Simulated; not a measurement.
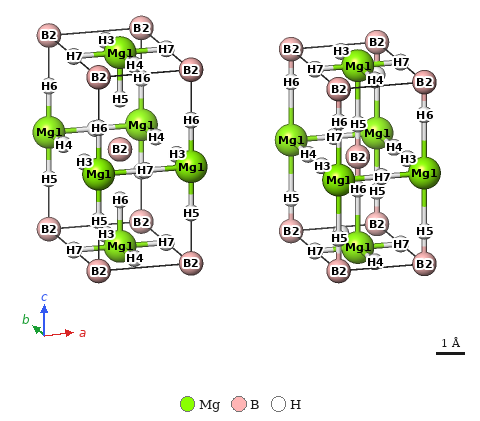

Two geometries of solid MgBH₅ (built on the AlCrF5-71 type type), drawn at one scale. One is the start of a relaxation, the other its converged end. A ball-and-stick model of the conventional cell (2 times the calculation's cell), seen slightly off an axis. Lengths and directions refer to the drawn axes.

Method: DFT, PBEsol, plane waves, PAW. Settings: plane-wave cutoff 420 eV; k-point mesh 8 × 8 × 8; occupations fermi dirac; smearing width 0.03 eV; no spin polarisation; cell and atoms relaxed; force threshold 0.01 eV/Å; at most 120 steps.

Q: Which one is relaxed?

A: The right one is the relaxed one. Over 10 accepted moves (12 points after the start) the energy falls by 709 meV per atom. Largest force component: 4 eV/Å at the start, 0.0024 eV/Å at the end. Pressure: −6.60 GPa at the start and 0.00 GPa at the end. At 2 points the geometry stayed and the basis and grid were re-selected for the new cell (energy shift of 1.0 meV per atom at most each time). The largest moves relative to the cell, 0.55 Å, are those of H5 and H6. H5 goes along −c. B and Mg stay in place. The drawn cell changes as follows: a 3.461 → 3.213 Å (−7.2 %), b 5.953 → 5.687 Å (−4.5 %), c 7.171 → 6.733 Å (−6.1 %); the volume changes by −16.7 %. Some distances before and after: B2–H5 1.869 → 1.207 Å, Mg1–H5 1.717 → 2.160 Å, Mg1–H3 1.737 → 2.030 Å, Mg1–H7 1.730 → 1.606 Å. New near contacts form, among them: B2–H5 (1.87 → 1.21 Å), B2–H6 (1.87 → 1.21 Å). The space group stays Immm (No. 71). The run took 10 s on 4 threads of Intel(R) Xeon(R) 6975P-C (Granite Rapids), on a shared host, peak memory 0.49 GiB.
